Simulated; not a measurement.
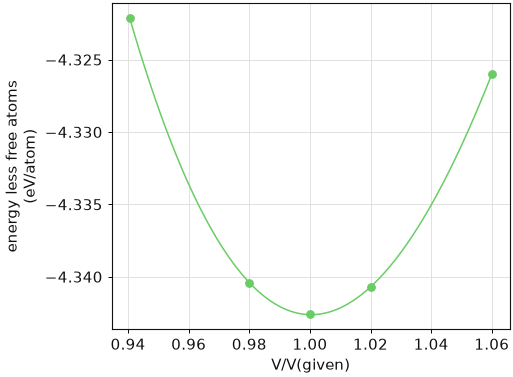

The figure shows the energy less free atoms against V/V(given) for SbAs, space group Fm-3m (No. 225) (cell built by us, not taken from a database).

The given structure:
```
As Sb
1.0
     0.00000    2.92502    2.92502
     2.92502    0.00000    2.92502
     2.92502    2.92502    0.00000
As Sb
1 1
Cartesian
  0.0000 0.0000 0.0000
  2.9250 2.9250 2.9250
```

Computed with an electronic-structure code: periodic Kohn-Sham DFT of a crystal at fixed atoms, scaled to the stated factor times the given cell; pressure positive in compression, energy less spherical unpolarised free atoms. Level: PBE.

```tsv
setting	value
method	all-electron LAPW
relativity	scalar
k mesh	13×13×13
occupations	Fermi–Dirac
smearing width	0.03 eV
basis error target	1 (meV/atom)
nucleus	Gaussian
```

V(given) is 25.03 Å³/atom.

From this curve and the settings, what does the calculation give for the pressure at the same points?

The pressure falls from 4.644 GPa at V/V(given) 0.941 to −3.379 GPa at 1.060, and changes sign near 1.000.

```tsv
V/V(given)	pressure (GPa)
0.941	4.644
0.980	1.421
1.000	0.025
1.020	-1.234
1.060	-3.379
```

Note: no spin-orbit coupling on heavy atoms.

Cost: 5 timed runs behind this (inputs of 2 atoms) took 12 to 24 s of wall time each (median 14 s), on one thread of Intel Xeon Platinum 8488C (Sapphire Rapids). Launch command: `dft run input.yaml --threads 1 --pin off --max-ram 2048MiB --backend cpu --events-out ev --progress --plain --runs-dir out`. The hosts were shared with other jobs. The program was a development build.
